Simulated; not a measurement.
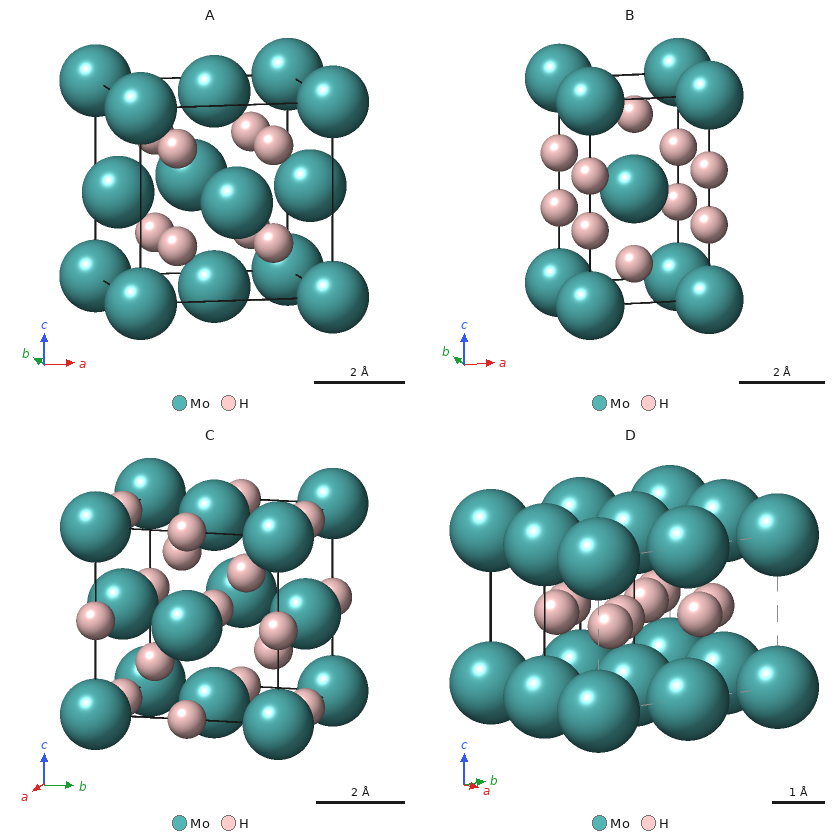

Four structures of MoH$_{2}$, each relaxed to rest (conventional cells in solid outline, small ones repeated, each panel with its own scale). Method: DFT PBE, scalar-relativistic, plane waves, PAW, without spin polarisation.

### What are the structures shown?

A: fluorite (CaF₂ type), Fm-3m; B: 6 atoms a cell on a body-centred tetragonal lattice, I4/mmm; C: 12 atoms a cell on a face-centred cubic lattice, F-43m; D: AlB₂ type, P6/mmm.

### Rank them by energy, lowest first.

A, then C (+169 meV/atom), B (+293 meV/atom) and D (+553 meV/atom), energies at zero smearing.

### Collect the results in a table.

| panel | structure | E − E(lowest) (meV/atom) | volume (Å³/atom) | gap (eV) |
| --- | --- | --- | --- | --- |
| A | Fm-3m | 0 | 7.1 | metal |
| C | F-43m | 169 | 6.8 | metal |
| B | I4/mmm | 293 | 6.9 | metal |
| D | P6/mmm | 553 | 6.9 | metal |

Some of these may be structure types tried for this composition rather than known phases, and the most stable form need not be among them. Gaps are taken on the k-mesh, the band path or extra points of each run.

Wall-clock times with 3 atoms in the input: PBE cell relaxation (3 runs), 15 to 53 s each; PBE single point, 21 s. They ran on one thread of Intel Xeon 6975P-C (Granite Rapids). This isn't a like-for-like benchmark. The hosts were shared, and the program was a development build.
